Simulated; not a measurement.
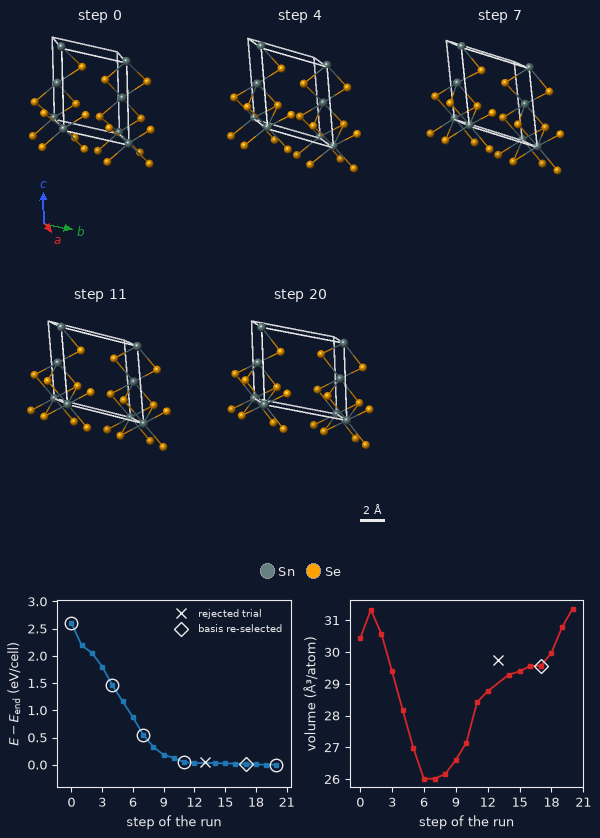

Frames of a relaxation of crystalline SnSe$_{2}$ (a generated structure, set up in P1) (coarse preliminary run), marked on the history of the run. The picture is a ball-and-stick view of the cell of the calculation, seen slightly off an axis.

Computed with DFT PBE, scalar-relativistic, plane waves, PAW.

Input
```yaml
crystal:
  lattice:
    - [1.972486269, -4.048689349, -0.0091056338]
    - [-1.9230664845, 0.0104573947, -5.8058038824]
    - [5.8106758134, 3.996680587, -0.0205079018]
  atoms:
    - { symbol: Sn, position: [-0.0001646588, -0.0051653802, 0.0205460573] }
    - { symbol: Sn, position: [0.4945932904, -0.0105810819, 0.5065210884] }
    - { symbol: Se, position: [0.3493531773, 0.2937641818, 0.2884954532] }
    - { symbol: Se, position: [0.8473175179, 0.3321550033, 0.813364333] }
    - { symbol: Se, position: [0.1473892669, 0.6817725617, 0.1731675349] }
    - { symbol: Se, position: [0.6615114064, 0.7080547153, 0.6979055331] }
basis:
  ecutwfc: 420
kpoints:
  mp_grid: { grid: [6, 4, 4] }
hamiltonian:
  xc: pbe
scf:
  occupations: { method: gaussian, width: 0.2 }
  lower_state_search: "off"
output:
  forces: true
  stress: true
  eigenvalues: true
relax:
  adjacent_minimum: "off"
  f_tol: 0.025
  max_steps: 60
  cell: { stress_tol: 0.25 }
```

Launched with:
```bash
dft run input.yaml --threads 1 --pin off --max-ram 2560MiB --backend cpu --events-out ev --progress --plain --runs-dir out
```

What happens along the run?

Answer. The run was cut off at its time limit before the relaxation converged, so the last structure is only a point on the way. The largest move relative to the cell is that of Se4, 1.14 Å roughly along [2 −1 −1]. By element the largest moves are Se 1.14 Å, Sn 0.15 Å. Cell: a 4.504 → 3.876 Å (−13.9 %), b 6.116 → 7.510 Å (+22.8 %), c 7.053 → 6.701 Å (−5.0 %), α 104.8° → 104.9°, β 98.5° → 90.0°, γ 97.9° → 93.0°. Volume +3.1 %. Among the contacts that change: Se4–Se6 2.816 → 4.757 Å, Se4–Se5 2.873 → 4.802 Å, Se3–Se5 2.912 → 4.753 Å, Sn2–Se5 4.362 → 2.750 Å. New near contacts form, among them: Sn1–Se3 (4.10 → 2.75 Å), Sn1–Se6 (4.31 → 2.74 Å), Sn2–Se4 (4.34 → 2.75 Å), Sn2–Se5 (4.36 → 2.75 Å). Among the angles between lasting bonds that change: Sn1–Se6–Sn2 100.5° → 89.6°, Se5–Sn2–Se6 99.0° → 89.7°, Se3–Sn2–Se5 81.2° → 90.3°. The space group (tolerance 0.01 Å) goes from P1 (No. 1) to P-1 (No. 2). Over 18 accepted moves (20 points after the start) the energy falls by 2.608 eV per cell of the calculation. The largest force component goes from 1.5 to 0.017 eV/Å. Pressure: 3.47 GPa at the start and 0.05 GPa at the end. The line search rejected the trial step at point 13 of the run, counted from 0. At 1 point the geometry stayed and the basis and grid were re-selected for the new cell (energy shift of 14.5 meV per cell of the calculation at most each time). Energy changes below include the shifts from bases selected anew. From step 0 to 4: Se3 moves most (0.42 Å), volume −7.4 %, energy −1.145 eV per cell of the calculation. From step 4 to 7: Se4 moves most (0.32 Å), volume −7.7 %, energy −0.909 eV per cell of the calculation. From step 7 to 11: Se6 moves most (0.51 Å), volume +9.2 %, energy −0.507 eV per cell of the calculation. From step 11 to 20: Se atoms move most (0.29 Å), volume +10.4 %, energy −46.1 meV per cell of the calculation.

Timing: the PBE cell relaxation behind this (6 atoms in its input) was stopped at its time limit after 7.1 min of wall time on one thread of AMD EPYC 9R45 (Zen 5), with a peak memory of 0.69 GiB. The host was shared with other jobs. The program was a development build.
